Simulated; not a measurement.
Input

```
crystal:
  lattice:
    - [-0.0259201011, 1.7898065243, 1.7898065243]
    - [1.7898065243, -0.0259201011, 1.7898065243]
    - [1.7898065243, 1.7898065243, -0.0259201011]
  atoms:
    - { symbol: C, position: [-7.08741e-05, -7.08741e-05, -7.08741e-05] }
    - { symbol: C, position: [0.2500708741, 0.2500708741, 0.2500708741] }
kpoints:
  mp_grid: { grid: [12, 12, 12] }
  band_path:
    path:
      - [0.0, 0.0, 0.0]
      - [0.5, 0.0, 0.5]
      - [0.625, 0.25, 0.625]
      - [0.375, 0.375, 0.75]
      - [0.5, 0.5, 0.5]
      - [0.5, 0.25, 0.75]
      - [0.002604, 0.367187, 0.367188]
    npoints: 1
hamiltonian:
  xc: pbe
scf:
  occupations: { method: fermi_dirac, width: 0.02 }
  n_extra_bands: 4
output:
  forces: true
  stress: true
  eigenvalues: true
  write_density: true
  write_potential: true
  elf: true
  volumetric_format: npy
```

Launched as:

```sh
dft run input.yaml --threads 2 --pin off --max-ram 29491MiB --backend cpu --events-out ev --progress --plain --runs-dir out
```

Below, planes, directions and counts refer to the conventional cell (a = 2.57 Å, b = 2.57 Å, c = 6.16 Å, α = 90.00°, β = 90.00°, γ = 120.00°).

Space group R-3m; started from the diamond prototype, which need not be the ambient phase; changed on purpose from its base cell (epitaxial 111 strain +2.0%); computed pressure about −11 GPa in this cell.

Theory: DFT, PBE, plane waves, PAW.

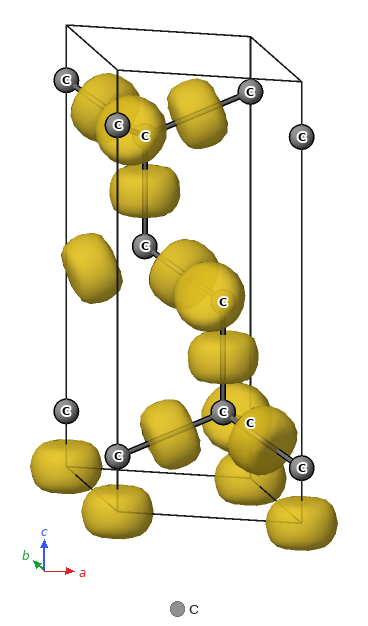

C. Isosurface of the electron localisation function at 0.75 (yellow), seen slightly off an axis. Only the valence region is drawn (cores and ρ < 0.01 e/Å³ removed). Sticks mark near contacts.

In a PAW calculation such maps are meaningful between the atoms, not at the nuclei.

### Describe the localisation domains.

The ELF exceeds this value in twelve regions between bonded C–C atoms (shared pairs), counted in one cell of 6 atoms. Regions shared between cells count once. Along the contacts the grid gives the following. C–C (1.54 Å): the ELF peaks at about 0.95 between the atoms; a shared electron pair.

### Does the calculation give a band gap?

It is gapped, with a Kohn–Sham gap of 4.0 eV at the computed k-points, an upper bound to the gap of this method.

The PBE single point behind this (2 atoms in its input) took 0.82 s on 2 threads of AMD EPYC 7R13 (Zen 3), with a peak memory of 0.42 GiB. The host was shared, and the program was a development build.
